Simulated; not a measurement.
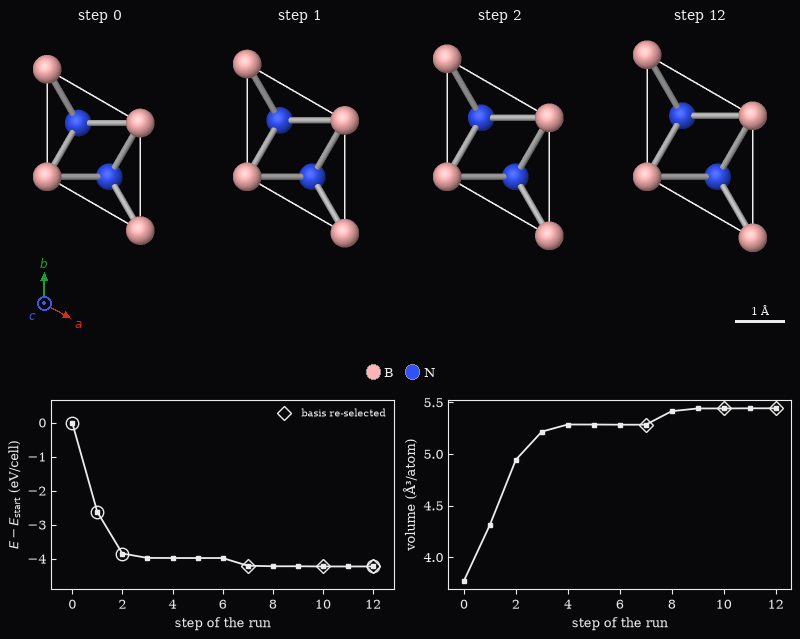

Frames of a relaxation of a crystal of BN (built on the NiAs type), marked on the history of the run. A ball-and-stick model of the cell of the calculation, seen along the c axis.

These are results of an electronic-structure code, DFT, PBE, plane waves, PAW, not measurements. Settings: plane-wave cutoff 420 eV; k-point mesh 12 × 12 × 6; occupations fermi dirac; smearing width 0.02 eV; no spin polarisation; cell and atoms relaxed; force threshold 0.005 eV/Å.

Q: What happens along the run?

A: No atom moves by more than 0.005 Å relative to the cell. The volume changes by +44.3 %, with a = b 2.203 → 2.500 Å (+13.5 %), c 3.590 → 4.022 Å (+12.0 %). Near-neighbour distances that change, for instance: B–B 1.795 → 2.011 Å, B–N 1.557 → 1.759 Å. The space group stays P6_3/mmc (No. 194). The energy falls by 4.224 eV per cell of the calculation in 9 accepted moves (12 points after the start). All forces vanish by symmetry, so only the cell relaxes. Pressure: 270.94 GPa at the start and 0.00 GPa at the end. The SCF was repeated 3 times at an unchanged geometry on a basis and grid sized afresh for the cell, which shifted the energy by 0.225 eV per cell of the calculation at most. Cost: 6.9 s on 2 threads of Arm Neoverse V2, on a shared host, peak memory 0.3 GiB. Energy changes below include the shifts from bases selected anew. From step 0 to 1: volume +14.4 %, energy −2.622 eV per cell of the calculation. From step 1 to 2: volume +14.6 %, energy −1.222 eV per cell of the calculation. From step 2 to 12: volume +10.1 %, energy −0.380 eV per cell of the calculation.
